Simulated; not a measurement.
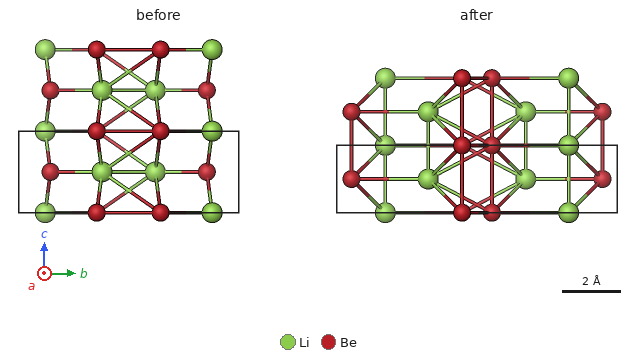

The structure of crystalline LiBe (a generated structure, set up in Pnnm) (coarse preliminary run) before (left) and after (right) a relaxation, at one scale.

A ball-and-stick model of the cell of the calculation, repeated 1 × 1 × 2 with one cell outlined, seen along the a axis.

These are results of DFT PBE, scalar-relativistic, plane waves, PAW, not measurements. Settings: plane-wave cutoff 420 eV; k-point mesh 6 × 2 × 6; occupations gaussian; smearing width 0.1 eV; no spin polarisation; cell and atoms relaxed; force threshold 0.04 eV/Å; at most 70 steps.

### Describe what moved and what it gained.

The largest moves relative to the cell, 1.36 Å, are those of Be atoms. By element the largest moves are Be 1.36 Å, Li 0.72 Å. Cell: a 3.208 → 3.988 Å (+24.3 %), b 7.684 → 9.800 Å (+27.5 %), c 2.845 → 2.347 Å (−17.5 %). Volume +30.8 %. Some distances before and after: Li–Li 2.025 → 3.945 Å, Be–Be 3.933 → 2.250 Å, Be–Li 1.846 → 2.677 Å, Be–Li 1.862 → 2.598 Å. Near contacts open: Li–Li (2.03 → 3.95 Å). The space group (tolerance 0.01 Å) goes from Pnnm (No. 58) to Cmcm (No. 63). The energy falls by 987 meV per atom in 17 accepted moves (19 points after the start). Largest force component: 2.8 eV/Å at the start, 0.0066 eV/Å at the end. Pressure: 27.45 GPa at the start and −0.01 GPa at the end. At 2 points the geometry stayed and the basis and grid were re-selected for the new cell (energy shift of 5.0 meV per atom at most each time). Cost: 77 s on 1 thread of Arm Neoverse V1, on a shared host, peak memory 0.35 GiB.

Limits of the set-up: the k-point mesh may be coarse for a cell with partly filled bands.
